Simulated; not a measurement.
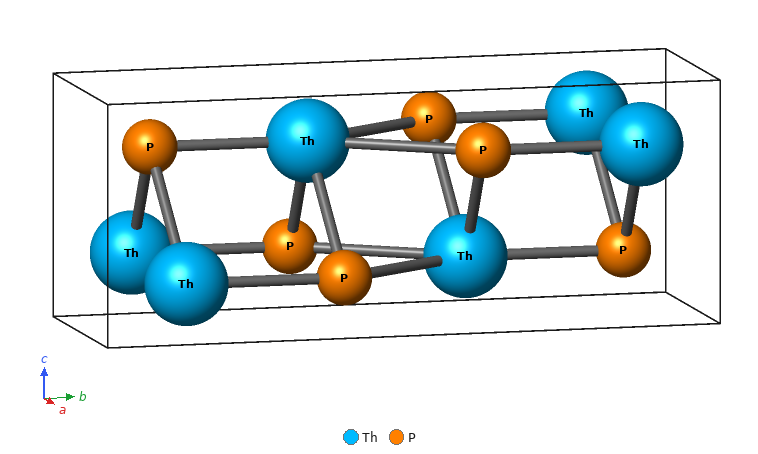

Ball-and-stick drawing of the structure, looking slightly off an axis. The conventional unit cell is drawn as a box.

ThP, space group Cmcm (No. 63), a = 3.843 Å, b = 11.359 Å, c = 4.416 Å, α = 90.00°, β = 90.00°, γ = 90.00°. It goes back to a structure type filled with these elements by a generator (whether the compound takes this form wasn't checked). Earlier steps of the study may have refined or changed the cell and positions. It was the input of a calculation with the program.

This one geometry was computed with an electronic-structure code (DFT, plane waves, PAW) at four levels of theory: r2SCAN, PBE with spin-orbit coupling, PBEsol and LDA.

> Which level gives the highest pressure at this volume, and what does that say about its equilibrium volume?

Highest: r2SCAN (0.6 GPa), which points to the largest equilibrium volume. Lowest, with the smallest volume: LDA (-5.2 GPa). Levels within 0.5 GPa of each other can't be told apart.

> How does the band gap change with the level of theory?

All levels give a metal.

> Collect the results in a table.

| level | cutoff (eV) | k-mesh of the run's cell | gap (eV) | pressure (GPa) |
| --- | --- | --- | --- | --- |
| r2SCAN | 500 | 10×10×8 | metal | 0.6 |
| PBE with spin-orbit coupling | 420 | 10×10×8 | metal | -0.3 |
| PBEsol | 420 | 10×10×8 | metal | -3.6 |
| LDA | 420 | 10×10×8 | metal | -5.2 |

Gaps are taken on the k-mesh or band path of each run.

Wall times with 4 atoms in the input: LDA single point, 16 s; PBEsol single point, 16 s; r2SCAN single point, 38 s; PBE single point with spin-orbit coupling, 2.2 min. They ran on 2 threads (processor not recorded). Each time covers all that its run computed. The program was a development build.
